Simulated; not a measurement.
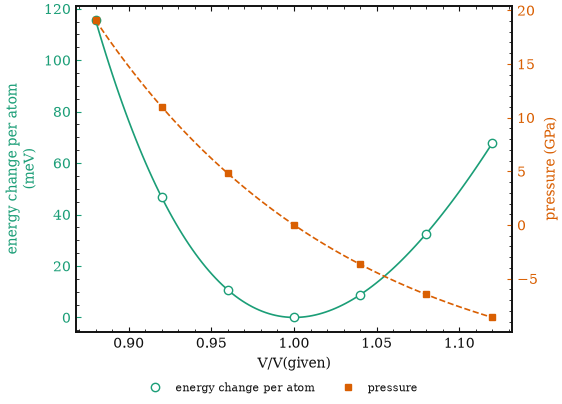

The figure shows the energy change per atom and pressure against V/V(given) for Ag, space group Pm-3m (No. 221).

Starting cell:
```cif
data_structure
_symmetry_space_group_name_H-M 'P 1'
_symmetry_Int_Tables_number 1
_cell_length_a 2.6471
_cell_length_b 2.6471
_cell_length_c 2.6471
_cell_angle_alpha 90.000
_cell_angle_beta 90.000
_cell_angle_gamma 90.000
_cell_volume 18.55
loop_
_atom_site_label
_atom_site_type_symbol
_atom_site_fract_x
_atom_site_fract_y
_atom_site_fract_z
_atom_site_occupancy
Ag1 Ag 0.00000 0.00000 0.00000 1
```

Calculation: plane-wave DFT, scalar-relativistic PAW made under PBE with cores redone for the functional, no dispersion; the given relaxed cell is scaled uniformly, energy at zero smearing counts from the unscaled cell, pressure at the given Fermi-Dirac smearing is positive in compression. Level: LDA, no spin polarisation.

wave cutoff 420 eV; smearing width 0.1 eV; k mesh 13×13×13.

V(given) is 18.55 Å³/atom.

> Give the fitted equation-of-state parameters.

A third-order Birch–Murnaghan fit gives V0 = 18.55 Å³/atom, B0 = 104 GPa and B′ = 5.6.

> Read off the course of the pressure.

It falls from 19.06 GPa at V/V(given) 0.88 to −8.61 GPa at 1.12, and changes sign near 1.00.

The computed values:

| V/V(given) | energy change per atom (meV) | pressure (GPa) |
| --- | --- | --- |
| 0.88 | 115 | 19.06 |
| 0.92 | 47 | 11.00 |
| 0.96 | 11 | 4.80 |
| 1.00 | 0 | 0.01 |
| 1.04 | 9 | −3.66 |
| 1.08 | 33 | −6.47 |
| 1.12 | 68 | −8.61 |

Cost: 7 timed runs behind this needed 0.71 to 0.91 s of wall time each (median 0.77 s), on 2 threads (processor not recorded). The program was a development build.
